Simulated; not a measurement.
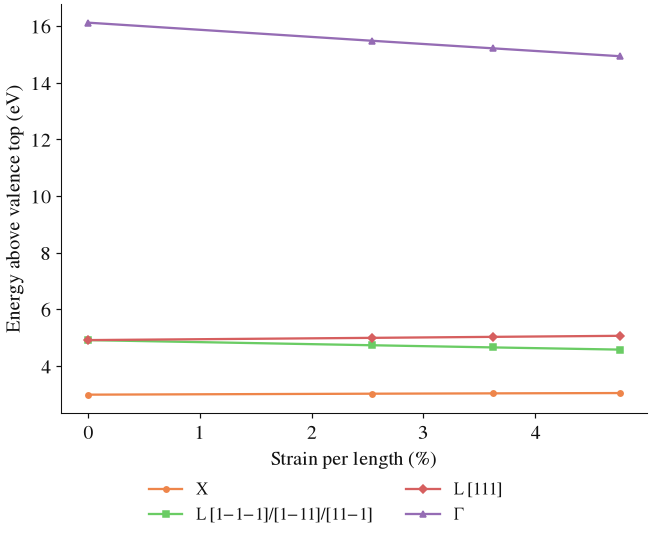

Lowest conduction level at each named k point, counted from the valence-band top at X.

System: rocksalt LiH, space group Fm-3m (No. 225), 2 atoms in the primitive cell, relaxed with r2SCAN; unstrained, cubic a = 4.006 Å. The cell is strained biaxially in the (111) plane; the length along [111] is relaxed again with r2SCAN. Points keep the names of the unstrained cell; those that the strain makes unlike carry their directions on the cubic axes x, y, z. Computed with an electronic-structure code: PBE, built-in PAW set, no spin polarisation, no spin-orbit coupling, 10×10×10 k mesh, 420 eV cutoff, Fermi-Dirac smearing of 0.02 eV.

How does the strain split the L points of the conduction band?

Answer. Unstrained, the L points are equivalent. At +4.76 % the lowest conduction level is 4.57 eV at L [1−1−1]/[1−11]/[11−1] and 5.06 eV at L [111] above the valence top, a splitting of 0.49 eV, or 102 meV for each 1 % of strain on average.

Which of these conduction levels is lowest, and does that change?

Answer. The lowest is the one at X, over the whole range, so among these points the gap stays direct.

The values:
```
 strain  X (eV)  L [1−1−1]/[1−11]/[11−1] (eV)  L [111] (eV)  Γ (eV)
    0 %    2.98                          4.91          4.91   16.11
+2.54 %    3.02                          4.73          4.99   15.47
+3.62 %    3.03                          4.65          5.02   15.21
+4.76 %    3.04                          4.57          5.06   14.93
```

LDA, GGA and most meta-GGA functionals understate gaps.

Time and hardware: 4 timed runs behind this (PBE single point; inputs of 2 atoms) took 0.33 to 0.95 s of wall time each, on 4 threads of Arm Neoverse V1 (where recorded). Launch command of the longest: `dft run input.yaml --threads 4 --pin off --max-ram 3686MiB --backend cpu --events-out ev --progress --plain --runs-dir out`. Some hosts were shared, and the program was a development build.
